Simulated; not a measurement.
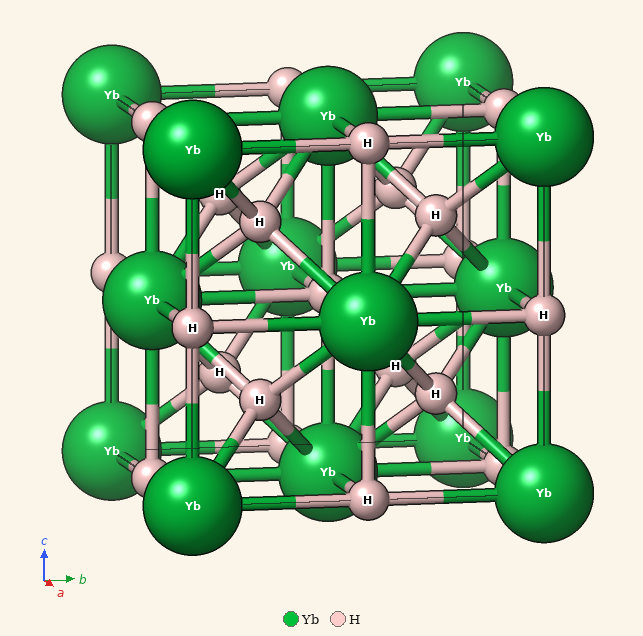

We look at a ball-and-stick model of the crystal slightly off an axis. One conventional unit cell is framed, with atoms on its boundary repeated.

YbH3, D0₃ (BiF₃ or Fe₃Al type), space group Fm-3m (No. 225), a = 5.083 Å, b = 5.083 Å, c = 5.083 Å, α = 90.00°, β = 90.00°, γ = 90.00°. The structure comes from a structure type filled with these elements by a generator (whether the compound takes this form wasn't checked). Earlier steps of the study, as a rule a relaxation of our own, may have changed the cell and positions, so they can lie some per cent off the listed ones. It was the input of a calculation with the program.

This one geometry was computed with an electronic-structure code (DFT, plane waves, PAW) at five levels of theory: PBE with spin-orbit coupling, PBE, r2SCAN, LDA and PBEsol.

**Which level gives the highest pressure at this volume, and what does that say about its equilibrium volume?**

Highest: PBE (0.0 GPa), which points to the largest equilibrium volume. Lowest, with the smallest volume: LDA (-6.9 GPa). Levels within 0.5 GPa of each other can't be told apart.

**How does the band gap change with the level of theory?**

All levels give a metal.

**Collect the results in a table.**

| level | cutoff (eV) | k-mesh of the run's cell | gap (eV) | pressure (GPa) |
| --- | --- | --- | --- | --- |
| PBE with spin-orbit coupling | 420 | 10×10×10 | metal | -0.6 |
| PBE | 420 | 10×10×10 | metal | 0.0 |
| r2SCAN | 500 | 10×10×10 | metal | -1.5 |
| LDA | 420 | 10×10×10 | metal | -6.9 |
| PBEsol | 420 | 10×10×10 | metal | -4.1 |

Gaps are taken on the k-mesh, the band path or extra points of each run.

Wall time of the runs with 4 atoms in the input: PBEsol single point, 0.71 s; LDA single point, 0.78 s; r2SCAN single point, 1.5 s; PBE single point with spin-orbit coupling, 3.8 s; PBE single point, 8.4 s. They ran on 2 threads of AMD EPYC 9R45 (Zen 5). Launch command: `dft run input.yaml --threads 2 --pin off --max-ram 2662MiB --backend cpu --events-out ev --progress --plain --runs-dir out`. The times give a sense of scale, and aren't a controlled comparison. The hosts were shared with other jobs. The program was a development build.
